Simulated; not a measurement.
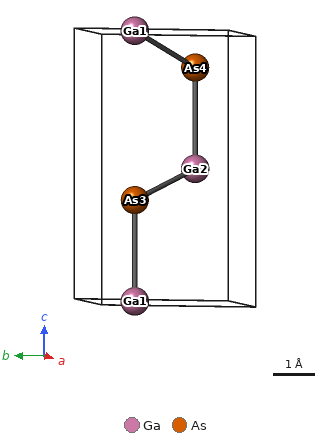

Figure 1. The structure as given in the input (ball-and-stick view of the cell of the calculation, seen at an oblique angle; atoms are numbered from 1 in the order of the input). Near neighbours in the crystal (not all of them lie inside the picture): Ga has 4 As at 2.51 to 2.53 Å; As has 4 Ga at 2.51 to 2.53 Å.

**What a change does: band-structure calculation on GaAs**

System: GaAs (4 atoms in the cell).
Method of the first run: DFT, r2SCAN, plane waves, PAW, no spin polarisation.

The structure was built on a prototype by a generator. The geometry comes from this level: r2SCAN (a point of a series of strains). Text and figures count atoms from 1; the logs count them from 0 in places.

Input file, the first run:
```yaml
crystal:
  lattice:
    - [4.0942522525, 0.0, 0.0]
    - [-2.0471261262, 3.5457264601, 0.0]
    - [0.0, 0.0, 6.7491804896]
  atoms:
    - { symbol: Ga, position: [0.3333333333, 0.6666666667, 0.0003731747] }
    - { symbol: Ga, position: [0.6666666667, 0.3333333333, 0.5003731747] }
    - { symbol: As, position: [0.3333333333, 0.6666666667, 0.3746268253] }
    - { symbol: As, position: [0.6666666667, 0.3333333333, 0.8746268253] }
kpoints:
  mp_grid: { grid: [12, 12, 4] }
  band_path:
    path:
      - [0.0, 0.0, 0.0]
      - [0.5, 0.0, 0.0]
      - [0.3333333333, 0.3333333333, 0.0]
      - [0.0, 0.0, 0.5]
      - [0.5, 0.0, 0.5]
      - [0.3333333333, 0.3333333333, 0.5]
      - [0.0, 0.0, -0.010173]
    npoints: 1
hamiltonian:
  xc: r2scan
scf:
  occupations: { method: fermi_dirac, width: 0.02 }
  n_extra_bands: 5
output:
  forces: true
  stress: true
  eigenvalues: true
```

Command:
```bash
dft run input.yaml --threads 4 --pin off --max-ram 4608MiB --backend cpu --events-out ev --progress --plain --runs-dir out
```

Hardware: 4 threads of Arm Neoverse V1, 24 GiB of memory available, shared host.

Output, shortened to warnings, some set-up lines, iterations and results (the first run):
```
Basis set: ecut = 500 eV, 2539 PW (Γ), exchange–correlation on 120×120×200 points (64 copies of the dense FFT grid, shifted against one another)
Symmetry: 12 space group operations
k-points: 57 of 576 (time reversal used)
Initial density: superposition of atomic densities (neutral atoms: chi_scale 0, normalization atom), corrected by the library's trained network
[...]
SCF iter   1: F=—  HF=-17311.352683 eV  |F-HF|=—  |Δ(HF+E_count)|=         —  Δρ=7.78e-3  dr2=2.16e-2  dr2_τ=6.55e-3  ethr=1.77e-3  ⟨swp⟩=6.1  Hψ=6913  notcnv=0
SCF iter   2: F=—  HF=-17311.363780 eV  |F-HF|=—  |Δ(HF+E_count)|=   1.11e-2  Δρ=2.06e-3  dr2=2.51e-3  dr2_τ=7.44e-5  ethr=3.86e-5  ⟨swp⟩=3.0  Hψ=4355  notcnv=0  defer=56
SCF iter   3: F=—  HF=-17311.363642 eV  |F-HF|=—  |Δ(HF+E_count)|=   1.38e-4  Δρ=1.75e-3  dr2=1.32e-3  dr2_τ=8.12e-6  ethr=4.48e-6  ⟨swp⟩=2.0  Hψ=2960  notcnv=0  defer=56
SCF iter   4: F=—  HF=-17311.363916 eV  |F-HF|=—  |Δ(HF+E_count)|=   2.73e-4  Δρ=3.42e-4  dr2=8.90e-5  dr2_τ=1.30e-6  ethr=2.36e-6  ⟨swp⟩=2.9  Hψ=3505  notcnv=0  defer=56
SCF iter   5: F=—  HF=-17311.363895 eV  |F-HF|=—  |Δ(HF+E_count)|=   2.09e-5  Δρ=9.47e-5  dr2=7.99e-6  dr2_τ=1.68e-7  ethr=1.59e-7  ⟨swp⟩=2.0  Hψ=3421  notcnv=0  defer=56
SCF iter   6: F=—  HF=-17311.363903 eV  |F-HF|=—  |Δ(HF+E_count)|=   7.90e-6  Δρ=3.39e-5  dr2=1.76e-6  dr2_τ=1.58e-8  ethr=1.43e-8  ⟨swp⟩=2.0  Hψ=2851  notcnv=0  defer=56
SCF iter   7: F=—  HF=-17311.363903 eV  |F-HF|=—  |Δ(HF+E_count)|=   9.48e-7  Δρ=8.24e-6  dr2=1.09e-7  dr2_τ=5.74e-10  ethr=3.15e-9  ⟨swp⟩=2.0  Hψ=2282  notcnv=0  defer=56
SCF iter   8: F=-17311.363904 eV  HF=-17311.363904 eV  |F-HF|=7.06e-10  |Δ(HF+E_count)|=   2.28e-8  Δρ=1.02e-6  dr2=1.24e-9  dr2_τ=1.26e-11  ethr=1.79e-10  ⟨swp⟩=8.6  Hψ=7762 …
SCF 1 converged in 8 iterations: F = -17311.363904 eV  dr2 = 1.24e-9
NSCF: frozen V_eff on 7 k-points
SCF converged after 8 iterations
Free energy (F): -17311.363904 eV
Harris-Foulkes:  -17311.363904 eV  (|F-HF|=7.06e-10)
Internal energy: -17311.363903 eV  (E = F + TS)
E sigma→0 (E₀):  -17311.363903 eV
Entropy (-TS):   -0.000000 eV (-0.000 meV/atom)
Fermi energy:    7.167172 eV
--- Per-component energies (eV) ---
  E_band       = -713.495385
  E_kinetic    = 432.901848
  E_local      = -8086.045814  (includes V_loc(G=0)·N_el)
  E_nonlocal   = -485.523751
  E_hartree    = 4053.811993
  E_xc         = -270.845596
  E_vxc        = -284.545904  (∫ρ·V_xc dr)
  E_paw        = -7704.820043  (= ΣΔE_a)
  E_vpaw       = -412.853774  (= ΣTr[D̂ρ^β])
  E_aug_tail   = -0.000096  (compensation charges beyond the density's cutoff)
  E_vtau       = 14.950013  (kinetic-family band-sum trace: ∫τ·v_τ [+ j·A + Jᵃ·Aᵃ] dr)
  E_ewald      = -5246.621491
  E_core_change = -4.220955  (= ΣΔE_core)
  E_smearing   = -0.000000  (= −TS)
  E_closure    = 0.000000  (closes the sum)
  Σ components = -17311.363904   (vs F -17311.363904, Δ=0.00e0)
--- Forces (eV/Å), atoms counted from 1 ---
  atom   1  Ga     0.00000000     0.00000000    -0.00273944
  atom   2  Ga    -0.00000000    -0.00000000    -0.00273944
  atom   3  As     0.00000000     0.00000000     0.00273646
  atom   4  As    -0.00000000    -0.00000000     0.00273646
  max |Σ_I F_I| component: 5.96e-6 eV/Å
--- Stress (GPa, compression-positive) ---
       -4.481209      -0.000000      -0.000000
       -0.000000      -4.481209       0.000000
        0.000000       0.000000      -4.514160
  P = ⅓ Tr σ = -4.4922 GPa (-44.922 kbar)
```

The input of the second run differs as follows (lines with − go, lines with + come):
```diff
-  xc: r2scan
+  xc: pbe
+  write_density: true
+  write_potential: true
+  elf: true
+  volumetric_format: npy
```

What does this change do to the results?

The total energies belong to different methods, so their difference says nothing on which is more stable or more accurate. The gap of 0.39 eV on the mesh closes. The pressure goes from −4.49 to −1.82 GPa. The functional changes from r2SCAN to PBE. The SCF takes 7 iterations against 8. The default cutoff goes from 500 to 420 eV with the change. The plane waves at Γ go from 2539 to 1919. On the same kind of shared host the second run took about 0.45 times as long.

Output, shortened to warnings, some set-up lines, iterations and results (the second run):
```
Basis set: ecut = 420 eV, 1919 PW (Γ), exchange–correlation on 60×60×96 points (8 copies of the dense FFT grid, shifted against one another)
Symmetry: 12 space group operations
k-points: 57 of 576 (time reversal used)
Initial density: superposition of atomic densities (neutral atoms: chi_scale 0, normalization atom), corrected by the library's trained network
[...]
SCF iter   1: F=—  HF=-17279.657164 eV  |F-HF|=—  |Δ(HF+E_count)|=         —  Δρ=1.62e-3  dr2=4.58e-3  ethr=1.77e-3  ⟨swp⟩=6.1  Hψ=6937  notcnv=0
SCF iter   2: F=—  HF=-17279.655194 eV  |F-HF|=—  |Δ(HF+E_count)|=   1.97e-3  Δρ=9.05e-4  dr2=1.08e-3  ethr=8.18e-6  ⟨swp⟩=2.0  Hψ=3592  notcnv=0  defer=56
SCF iter   3: F=—  HF=-17279.655121 eV  |F-HF|=—  |Δ(HF+E_count)|=   7.32e-5  Δρ=4.12e-4  dr2=2.11e-4  ethr=1.92e-6  ⟨swp⟩=2.0  Hψ=2946  notcnv=0  defer=56
SCF iter   4: F=—  HF=-17279.655092 eV  |F-HF|=—  |Δ(HF+E_count)|=   2.89e-5  Δρ=1.81e-4  dr2=3.90e-5  ethr=3.76e-7  ⟨swp⟩=2.0  Hψ=2852  notcnv=0  defer=56
SCF iter   5: F=—  HF=-17279.655123 eV  |F-HF|=—  |Δ(HF+E_count)|=   3.15e-5  Δρ=6.76e-5  dr2=3.76e-6  ethr=6.97e-8  ⟨swp⟩=3.0  Hψ=3402  notcnv=0  defer=56
SCF iter   6: F=—  HF=-17279.655124 eV  |F-HF|=—  |Δ(HF+E_count)|=   7.47e-7  Δρ=1.46e-5  dr2=2.03e-7  ethr=6.71e-9  ⟨swp⟩=2.0  Hψ=3422  notcnv=0  defer=56
SCF iter   7: F=-17279.655124 eV  HF=-17279.655124 eV  |F-HF|=2.76e-8  |Δ(HF+E_count)|=   3.09e-7  Δρ=7.18e-6  dr2=3.31e-8  ethr=1.79e-10  ⟨swp⟩=11.2  Hψ=14537  notcnv=0
SCF 1 converged in 7 iterations: F = -17279.655124 eV  dr2 = 3.31e-8
NSCF: frozen V_eff on 7 k-points
SCF converged after 7 iterations
Free energy (F): -17279.655124 eV
Harris-Foulkes:  -17279.655124 eV  (|F-HF|=2.76e-8)
Internal energy: -17279.654985 eV  (E = F + TS)
E sigma→0 (E₀):  -17279.655054 eV
Entropy (-TS):   -0.000140 eV (-0.035 meV/atom)
Fermi energy:    7.217059 eV
--- Per-component energies (eV) ---
  E_band       = -675.000306
  E_kinetic    = 434.785539
  E_local      = -8078.947850  (includes V_loc(G=0)·N_el)
  E_nonlocal   = -491.417764
  E_hartree    = 4046.495176
  E_xc         = -294.782404
  E_vxc        = -272.063556  (∫ρ·V_xc dr)
  E_paw        = -7649.165974  (= ΣΔE_a)
  E_vpaw       = -360.362192  (= ΣTr[D̂ρ^β])
  E_aug_tail   = -0.000217  (compensation charges beyond the density's cutoff)
  E_ewald      = -5246.621491
  E_smearing   = -0.000140  (= −TS)
  E_closure    = 0.000000  (closes the sum)
  Σ components = -17279.655124   (vs F -17279.655124, Δ=0.00e0)
--- Forces (eV/Å), atoms counted from 1 ---
  atom   1  Ga     0.00000000     0.00000000     0.00418475
  atom   2  Ga    -0.00000000    -0.00000000     0.00418475
  atom   3  As     0.00000000     0.00000000    -0.00418934
  atom   4  As    -0.00000000    -0.00000000    -0.00418934
  max |Σ_I F_I| component: 9.19e-6 eV/Å
--- Stress (GPa, compression-positive) ---
       -1.799032      -0.000000       0.000000
       -0.000000      -1.799032       0.000000
       -0.000000       0.000000      -1.862547
  P = ⅓ Tr σ = -1.8202 GPa (-18.202 kbar)
```

The two runs side by side:

| quantity | the first run | the second run |
| --- | --- | --- |
| outcome | converged | converged |
| free energy per atom (eV) | −4327.8410 | −4319.9138 |
| gap on the mesh (eV) | 0.39 | 0.00 |
| pressure (GPa) | −4.49 | −1.82 |
| largest force (eV/Å) | 0.003 | 0.004 |
| SCF iterations | 8 | 7 |
| irreducible k-points | 57 | 57 |
| plane waves at Γ | 2539 | 1919 |
| wall time (shared host) | 13 s | 6 s |
